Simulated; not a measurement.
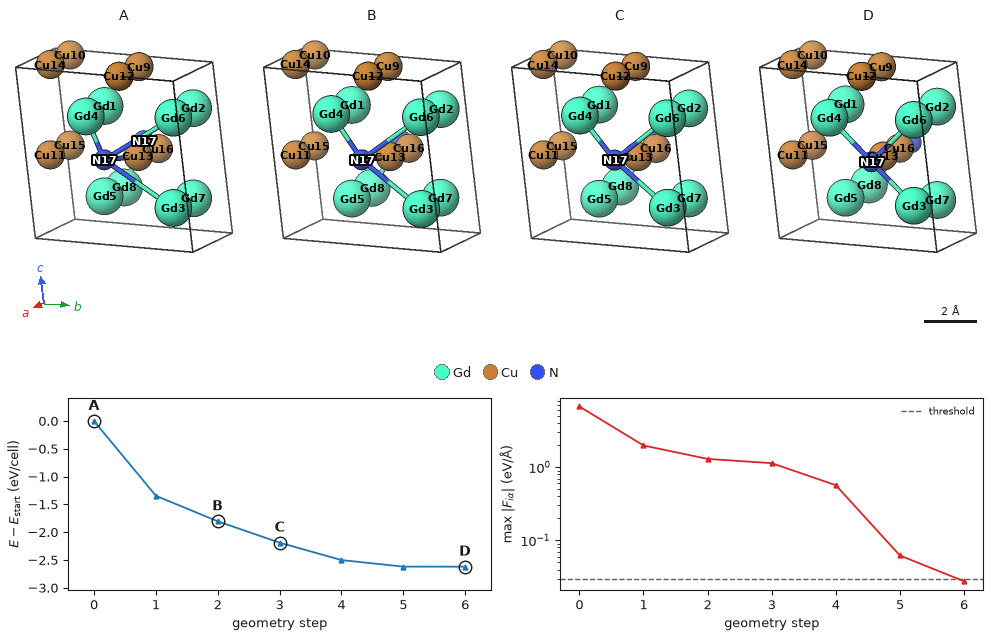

Frames of a relaxation of a defect cell of composition Gd8Cu8N, marked on the history of the run. The picture is a ball-and-stick view of the cell of the calculation, reduced to other axes (origin shifted), seen slightly off an axis. Lengths and directions refer to the drawn axes.

Atoms near the defect were shaken at random by about 0.05 Å in each direction, so part of the fall in energy undoes that.

All numbers below come from DFT PBE, scalar-relativistic, plane waves, PAW.

The input:
```yaml
crystal:
  lattice:
    - [-7.0306252369, 0.0, 0.0]
    - [-3.5153126184, 7.0306252369, 0.0]
    - [-3.5153126184, 0.0, -7.0306252369]
  atoms:
    - { symbol: Gd, position: [0.75, 0.0, 0.5], spin: 7.66 }
    - { symbol: Gd, position: [0.5, 0.5, 0.5], spin: 7.66 }
    - { symbol: Gd, position: [0.75, 0.5, 1.0], spin: 7.66 }
    - { symbol: Gd, position: [0.2506034869, 0.0046802389, 0.5054103096], spin: 7.66 }
    - { symbol: Gd, position: [0.5, 0.0, 1.0], spin: 7.66 }
    - { symbol: Gd, position: [0.0, 0.5, 0.5], spin: 7.66 }
    - { symbol: Gd, position: [0.25, 0.5, 1.0], spin: 7.66 }
    - { symbol: Gd, position: [0.0065237636, -0.0030534456, 1.0054431354], spin: 7.66 }
    - { symbol: Cu, position: [0.5, 0.25, 0.25] }
    - { symbol: Cu, position: [0.25, 0.75, 0.25] }
    - { symbol: Cu, position: [0.5, 0.75, 0.75] }
    - { symbol: Cu, position: [0.0, 0.25, 0.25] }
    - { symbol: Cu, position: [0.2463811828, 0.2476715087, 0.7465357474] }
    - { symbol: Cu, position: [0.75, 0.75, 0.25] }
    - { symbol: Cu, position: [0.0, 0.75, 0.75] }
    - { symbol: Cu, position: [0.759050274, 0.2460498629, 0.7580046393] }
    - { symbol: "N", position: [0.0860370845, 0.1072114236, 0.7439014233] }
basis:
  ecutwfc: 420
  xc_grid: 2
kpoints:
  mp_grid: { grid: [4, 4, 4], shift: [0.0, 0.0, 0.0] }
hamiltonian:
  xc: pbe
scf:
  occupations: { method: gaussian, width: 0.05 }
  lower_state_search: "off"
output:
  forces: true
  stress: false
  eigenvalues: true
  populations: true
  write_density: true
  write_potential: true
  elf: true
  volumetric_format: npy
magnetization:
  spin_polarized: true
relax:
  adjacent_minimum: "off"
  f_tol: 0.03
  max_steps: 40
```

Run as
```bash
dft run input.yaml --threads 8 --pin off --max-ram 14336MiB --backend cpu --events-out ev --progress --plain --runs-dir out
```

Q: Describe the path.

A: After 6 geometry steps the energy has fallen by 2.619 eV per cell of the calculation. The largest force component goes from 6.7 to 0.028 eV/Å. The largest move is that of N17, 0.95 Å along [−1 2 0]. Largest moves by element: N 0.95 Å, Cu 0.38 Å, Gd 0.17 Å. The lattice vectors keep their values. Near-neighbour distances that change, for instance: Gd3–N17 3.298 → 2.363 Å, Gd6–N17 3.252 → 2.364 Å, Gd4–N17 1.826 → 2.366 Å, Gd8–N17 1.996 → 2.366 Å. Bond angles that change, for instance: Cu13–N17–Cu16 119.7° → 179.8°, Gd4–N17–Gd8 133.8° → 89.9°, Gd6–N17–Gd8 144.6° → 179.8°. From step 0 to 2: N17 moves most (0.39 Å), energy −1.803 eV per cell of the calculation. From step 2 to 3: N17 moves most (0.20 Å), energy −0.384 eV per cell of the calculation. From step 3 to 6: N17 moves most (0.36 Å), energy −0.432 eV per cell of the calculation.

| step | E − E(0), meV/atom | largest force component, eV/Å |
| --- | --- | --- |
| 0 | 0.00 | 6.7494 |
| 1 | -79.04 | 1.9796 |
| 2 | -106.07 | 1.2979 |
| 3 | -128.65 | 1.1356 |
| 4 | -147.06 | 0.5677 |
| 5 | -154.01 | 0.0622 |
| 6 | -154.06 | 0.0277 |

Limits of the set-up: the periodic images lie only 7.0 Å apart, so the values are limited by the cell's size.

Cost: the PBE relaxation behind this (17 atoms in its input) took 21 min of wall time on 8 threads of Arm Neoverse V2, with a peak memory of 5.4 GiB. The host was shared with other jobs. The program was a development build.
